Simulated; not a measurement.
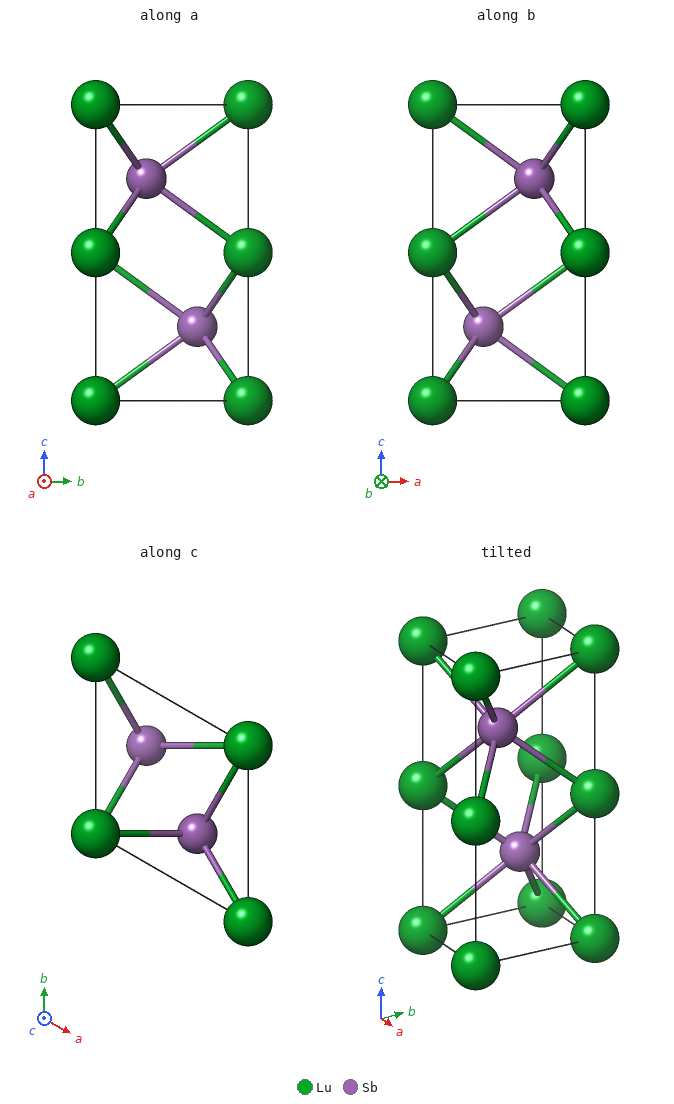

Ball-and-stick model, viewed along the a axis, along the b axis, along the c axis and slightly off an axis. The parallelepiped is the conventional unit cell.

Lattice parameters: a = 4.2935 Å, b = 4.2935 Å, c = 7.2164 Å, α = 90.000°, β = 90.000°, γ = 120.000°.

Transcribe the picture into a CIF with its space group and independent sites.

```cif
data_structure
_symmetry_space_group_name_H-M 'P 63/m m c'
_symmetry_Int_Tables_number 194
_cell_length_a 4.2935
_cell_length_b 4.2935
_cell_length_c 7.2164
_cell_angle_alpha 90.000
_cell_angle_beta 90.000
_cell_angle_gamma 120.000
_cell_volume 115.21
loop_
_atom_site_label
_atom_site_type_symbol
_atom_site_symmetry_multiplicity
_atom_site_Wyckoff_symbol
_atom_site_fract_x
_atom_site_fract_y
_atom_site_fract_z
_atom_site_occupancy
Lu1 Lu 2 a 0.0000 0.0000 0.0000 1
Sb1 Sb 2 c 0.3333 0.6667 0.2500 1
```

The model was built from a structure type filled with these elements by a generator (whether the compound takes this form wasn't checked). Earlier steps of the study may have refined or changed the cell and positions. It was set up as input for a calculation with the program.

The HSE06 single point behind this (4 atoms in its input) was stopped at its time limit after 9.4 min of wall time on 2 threads of Arm Neoverse N1. Command: `dft run input.yaml --threads 2 --pin off --max-ram 2211MiB --backend cpu --events-out ev --progress --plain --runs-dir out`. The host was shared with other jobs. The program was a development build.
